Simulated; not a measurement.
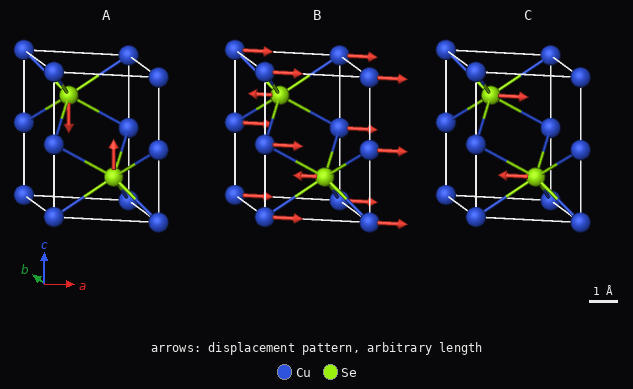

Modes of solid CuSe (a generated structure), space group P6₃/mmc (No. 194), at the zone centre (one member of each degenerate set). The red arrows are the displacements of the atoms (eigenvector over the root of the mass), of arbitrary overall length and sign. A ball-and-stick model of the cell of the calculation, seen slightly off an axis.

Computed with an electronic-structure code, DFT PBE, scalar-relativistic, plane waves, PAW.

The frequencies depend somewhat on the k-mesh and the smearing.

> Which are infrared-active and which Raman-active?

A is B₁g, silent by symmetry (neither infrared- nor Raman-active) (158 cm⁻¹). B is E₁u, infrared-active by symmetry (149 cm⁻¹). C is E₂g, Raman-active by symmetry (113 cm⁻¹). The crystal has a centre of inversion, so no mode is both. In a metal the free carriers screen the infrared response.

Time and hardware: the PBE phonon run behind this took 40 min of wall time on one thread of Arm Neoverse V1, with a peak memory of 2.1 GiB. The host was shared, and the program was a development build.
